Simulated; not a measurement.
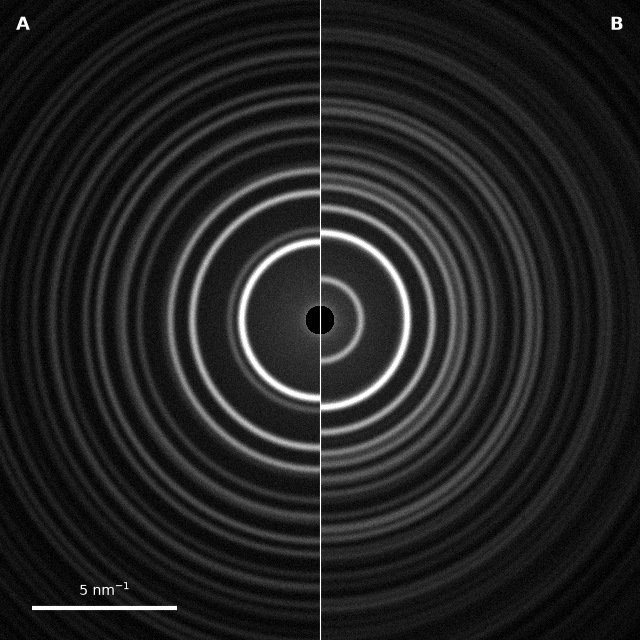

Simulated electron diffraction rings at 100 kV (λ = 0.0370 Å), scale in nm⁻¹ (radius = 1/d), for a fine-grained powder without texture. Kinematic intensities with B = 0.3 Å² for all atoms, without multiple scattering; brightness goes as intensity to the power 0.6, clipped at the top, with counting noise. Reflections closer than the ring width show as one ring. The left and right halves show two different samples, each scaled to its strongest ring.

Structure 1:
```yaml
crystal:
  lattice:
    - [4.35849, 0.00000, 0.00000]
    - [-2.17924, 3.77456, 0.00000]
    - [0.00000, 0.00000, 7.11652]
  atoms:
    - { symbol: Yb, position: [0.00000, 0.00000, 0.00000] }
    - { symbol: I, position: [0.33333, 0.66667, 0.25051] }
    - { symbol: I, position: [0.66667, 0.33333, 0.74949] }
```

Structure 2:
```yaml
crystal:
  lattice:
    - [6.44866, 0.00000, 0.00000]
    - [0.00000, 6.44866, 0.00000]
    - [0.00000, 0.00000, 6.44866]
  atoms:
    - { symbol: Yb, position: [0.00000, 0.00000, 0.00000] }
    - { symbol: P, position: [0.25000, 0.25000, 0.75000] }
    - { symbol: Yb, position: [0.00000, 0.50000, 0.50000] }
    - { symbol: P, position: [0.25000, 0.75000, 0.25000] }
    - { symbol: Yb, position: [0.50000, 0.00000, 0.50000] }
    - { symbol: P, position: [0.75000, 0.25000, 0.25000] }
    - { symbol: Yb, position: [0.50000, 0.50000, 0.00000] }
    - { symbol: P, position: [0.75000, 0.75000, 0.75000] }
```

All cells are input geometries of electronic-structure calculations (not necessarily at equilibrium); the starting structure was generated, so it need not be a known form of this composition.

> Which structure gives which half?

Half A is structure 2 (YbP): 111 at 2.69 nm⁻¹ (d = 3.72 Å), 200 at 3.10 nm⁻¹ (d = 3.22 Å), 220 at 4.39 nm⁻¹ (d = 2.28 Å), 311 at 5.14 nm⁻¹ (d = 1.944 Å).
Half B is structure 1 (YbI2): 001 at 1.41 nm⁻¹ (d = 7.12 Å), 002 + 101/011 at 2.99 nm⁻¹ (d = 3.56 + 3.33 Å), 102/012 at 3.86 nm⁻¹ (d = 2.59 Å), 110 at 4.59 nm⁻¹ (d = 2.18 Å).

Time and hardware: of two timed runs behind this (inputs of 2 to 3 atoms), the shorter needed 32 s of wall time and the longer 51 s, on 2 to 4 threads (processor not recorded). The program was a development build.
